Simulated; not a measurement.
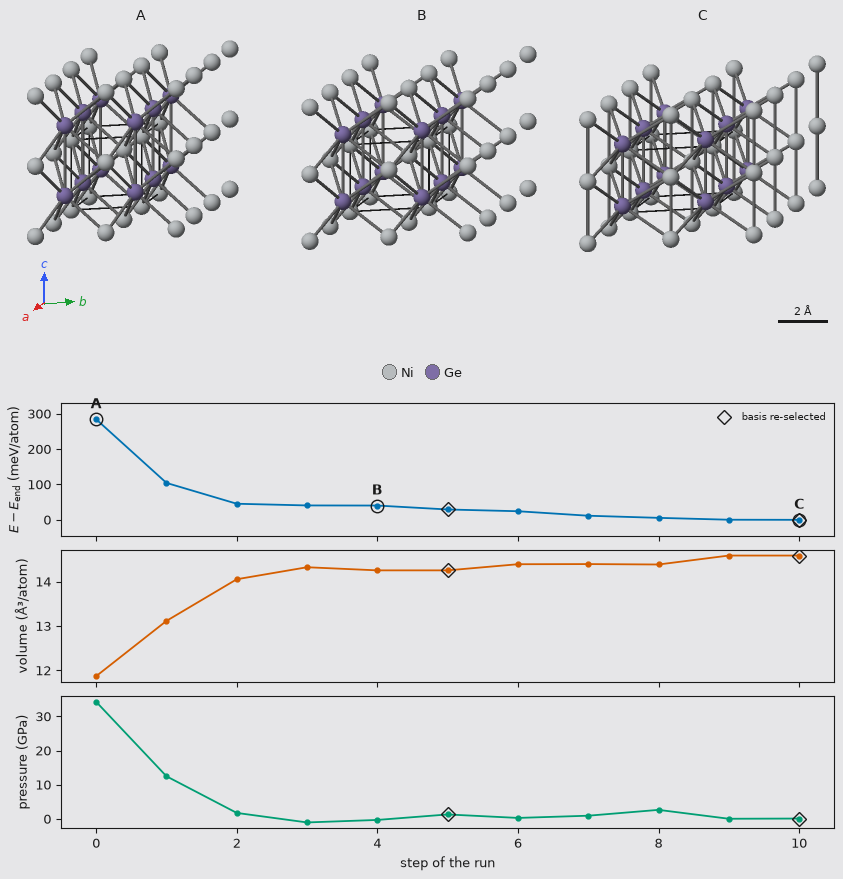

Frames of a relaxation of solid NiGe (a generated structure, set up in P-6m2) (coarse preliminary run), marked on the history of the run. The picture is a ball-and-stick view of the cell of the calculation, repeated 3 × 2 × 2 with one cell outlined, seen slightly off an axis.

Theory: DFT PBE, scalar-relativistic, plane waves, PAW. Set-up: plane-wave cutoff 420 eV; k-point mesh 6 × 6 × 6; occupations gaussian; smearing width 0.1 eV; collinear spin; cell and atoms relaxed; force threshold 0.04 eV/Å; at most 70 steps.

Q: Describe the path.

A: No atom moves by more than 0.005 Å relative to the cell. Cell: a = b 3.040 → 3.586 Å (+18.0 %), c 2.967 → 2.619 Å (−11.7 %). Volume +22.9 %. Some distances before and after: Ge–Ge 2.967 → 2.619 Å, Ni–Ni 2.967 → 2.619 Å, Ge–Ni 2.298 → 2.450 Å. Among the angles between lasting bonds that change: Ge–Ni–Ge 80.4° → 64.6°, Ge–Ni–Ge 82.8° → 94.1°, Ge–Ni–Ge 135.1° → 130.0°. The space group stays P-6m2 (No. 187). The energy falls by 284 meV per atom in 8 accepted moves (10 points after the start). All forces vanish by symmetry, so only the cell relaxes. The pressure goes from 34.28 to 0.12 GPa. The SCF was repeated twice at an unchanged geometry on a basis and grid sized afresh for the cell, which shifted the energy by 11.1 meV per atom at most. The program noted that the starting moments weren't kept. Energy changes below include the shifts from bases selected anew. From step 0 to 4: volume +20.1 %, energy −244 meV per atom. From step 4 to 10: volume +2.3 %, energy −40.4 meV per atom.

Time and hardware: the PBE cell relaxation behind this (2 atoms in its input) took 63 s on one thread of Arm Neoverse V1, with a peak memory of 0.32 GiB. The command was `dft run input.yaml --threads 1 --pin off --max-ram 2560MiB --backend cpu --events-out ev --progress --plain --runs-dir out`. The host was shared, so the time is rough. The program was a development build.
